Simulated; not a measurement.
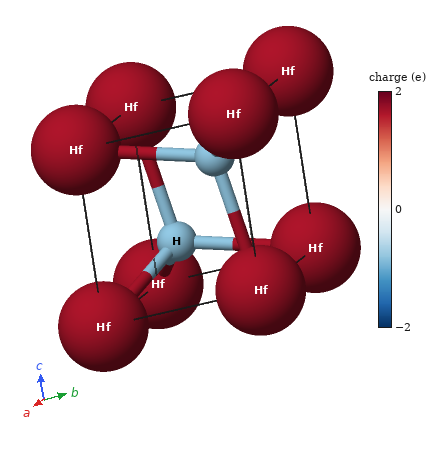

View slightly off an axis, drawn as a ball-and-stick model. The wireframe shows the simulation cell. The atoms of this HfH₂ cell are coloured by their Bader charge.

The numbers come from DFT, PAW plane waves, HSE06, spin-orbit, using wavefunction cutoff 420 eV, 4×4×4 k-mesh, Gaussian smearing of 0.088 eV, no moments seeded, so the run stays non-magnetic, spinor wavefunctions. The pressure of the cell is -15 GPa.

Q: Interpret the colouring.

A: Most positive: Hf; most negative: H. Charges: about Hf +1.7 e; H -0.8 e.

The structure is a generated cell, made by putting these elements into a known structure type (the compound may or may not exist in this form); no relaxation was done. It went into a calculation with the program.

At this level of theory the cell isn't at rest (stretched, at -15 GPa), so its distances can differ from those at equilibrium, the more so the softer the solid.

The run behind this (3 atoms in its input) took 59 s of wall time on 2 threads (processor not recorded). The program was a development build.
